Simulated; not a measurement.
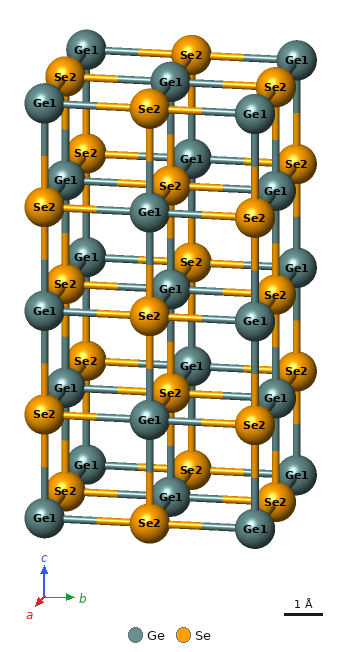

This is solid GeSe (a generated structure, set up in Fm-3m). The picture is a ball-and-stick view of the conventional cell (4 times the calculation's cell), repeated 1 × 1 × 2 with one cell outlined, seen slightly off an axis. Lengths and directions refer to the drawn axes.

All numbers below come from an electronic-structure code, DFT, PBE, PAW with the program's default frozen-core files, scalar-relativistic. Set-up: plane-wave cutoff 420 eV; k-point mesh 12 × 12 × 12; occupations fermi dirac; smearing width 0.08 eV; no spin polarisation.

Now this is done to it. The cell is strained by +2.0 % along [1 −1 0], −2.0 % along [1 1 0], none along the third axis (volume 0.0 %), the atoms keeping their fractional coordinates. No relaxation follows.

Question: Predict the response.

Answer: The energy rises by 3.4 meV per atom. The pressure goes from 0.0 to 0.0 GPa. The principal stresses (compression positive) are 1.2 GPa along [1 1 0], −1.1 GPa along [1 −1 0], none along the third axis. All forces vanish by symmetry. The space group (tolerance 0.01 Å) goes from Fm-3m (No. 225) to Immm (No. 71).

Drawn alike, the variant:

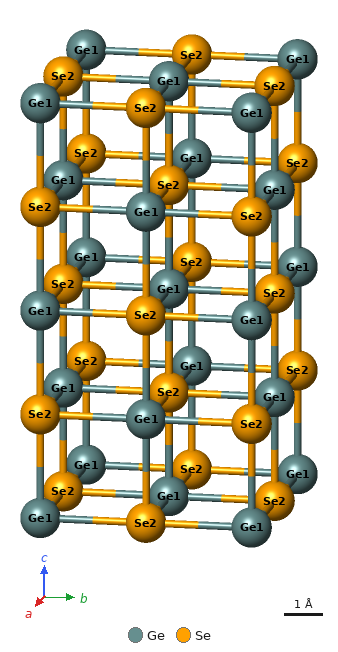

Time and hardware: of two timed runs behind this (inputs of 2 atoms), the shorter took 21 s of wall time and the longer 33 s, on one thread (processor not recorded). Launch command: `dft run input.yaml --threads 1 --pin off --max-ram 2048MiB --backend cpu --events-out ev --progress --plain --runs-dir out`. The program was a development build.
